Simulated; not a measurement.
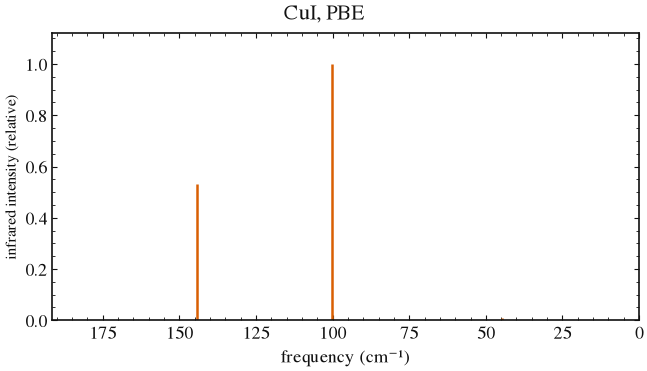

The plot gives the computed infrared spectrum of the zone-centre phonons for CuI, space group Pm-3n (No. 223) (cell built by us, not taken from a database). The spectrum is scaled to its strongest line. These are zero-field (TO) frequencies; inactive modes don't show.

Starting cell:
```
Cu I
1.0
     7.51141    0.00000    0.00000
     0.00000    7.51141    0.00000
     0.00000    0.00000    7.51141
Cu I
6 6
Direct
  0.75000 0.50000 0.00000
  0.50000 0.00000 0.75000
  0.00000 0.75000 0.50000
  0.00000 0.25000 0.50000
  0.25000 0.50000 0.00000
  0.50000 0.00000 0.25000
  0.50000 0.75000 0.00000
  0.75000 0.00000 0.50000
  0.00000 0.50000 0.75000
  0.25000 0.00000 0.50000
  0.00000 0.50000 0.25000
  0.50000 0.25000 0.00000
```

Computed with an electronic-structure code: infrared-active and silent optical phonons at the zone centre of an insulator with atoms at rest in the given cell, intensity summed over the level, zero macroscopic field, imaginary frequencies are negative; PAW. Level: PBE, no spin polarisation.

wave cutoff 420 eV; k mesh 4×4×4; occupations fixed; pressure 0 GPa.

**Which are the strongest infrared lines?**

The strongest infrared line is at 100.2 cm⁻¹, followed by 144.3 (53 % of it).

Note: response not fully shown to be converged on the k mesh.

The PBE phonon run behind this needed 14 min on 4 threads of Arm Neoverse V2, with a peak memory of 5.7 GiB. Launch command: `dft run input.yaml --threads 4 --pin off --max-ram 8192MiB --backend cpu --events-out ev --progress --plain --runs-dir out`. The host was shared with other jobs. The program was a development build.
